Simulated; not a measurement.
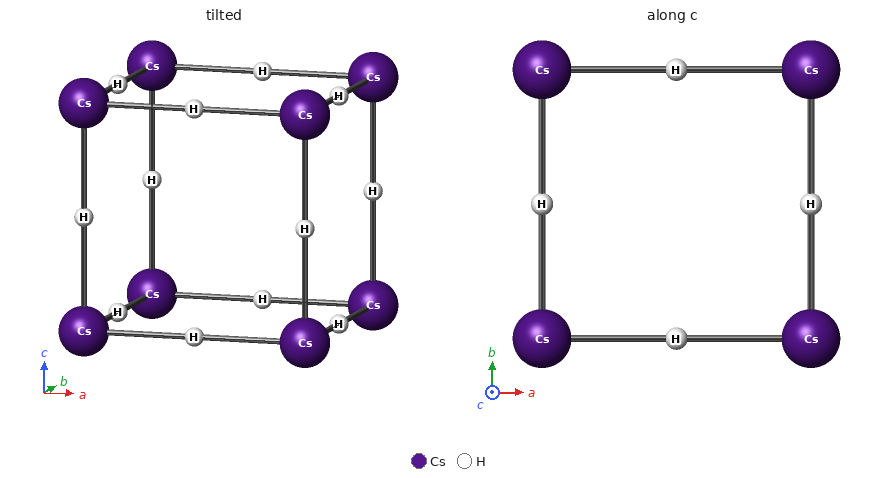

Ball-and-stick drawing of the structure, looking slightly off an axis and along the c axis. Atoms at the boundary of the conventional unit cell (the box) are drawn once for each face, edge or corner they touch. Cell: a = 5.04 Å, b = 5.04 Å, c = 5.04 Å, α = 90.00°, β = 90.00°, γ = 90.00°.

Provenance: a random cell made by a generator, so it need not be a real form of the compound. Earlier steps of the study may have refined or changed the cell and positions. An electronic-structure calculation with the program was run on it.

### Describe the crystal.

Its composition is CsH₃. The atoms follow space group Pm-3m (No. 221); the Bravais lattice is primitive cubic. Type of structure: ReO₃ type. The cell has 4 atoms, namely 1 Cs, 3 H. The coordination shell of Cs holds six H in an octahedral arrangement at about 2.5 Å. The coordination shell of H holds two Cs in a linear arrangement at about 2.5 Å. The bonds build a three-dimensional framework.

Setup: unnamed code, DFT PBE, scalar-relativistic, plane waves, PAW; a 420 eV plane-wave basis, k-point mesh 10×10×10, Gaussian smearing of 0.1 eV, no spin polarisation.

### What is the electronic character?

No gap: in this calculation bands cross the Fermi level.

### What does a Bader analysis give?

Cs +0.80 e; H -0.27 e.

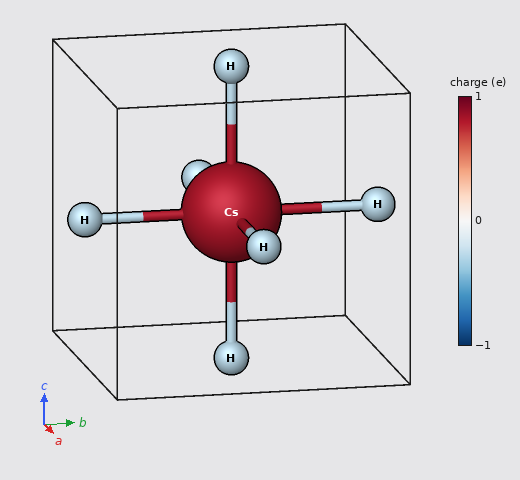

The atoms coloured by those charges. The run's cell of 4 atoms is drawn, so axes and origin can differ from the first picture.

### Does the calculation find this structure at rest?

Yes. All forces vanish to within 0.01 eV/Å. The pressure is 0.0 GPa, close to zero.

Time and hardware: the PBE single point behind this (4 atoms in its input) needed 32 s (wall time) on one thread of Arm Neoverse V2, with a peak memory of 0.39 GiB. The command was `dft run input.yaml --threads 1 --pin off --max-ram 2048MiB --backend cpu --events-out ev --progress --plain --runs-dir out`. The host was shared, and the program was a development build.
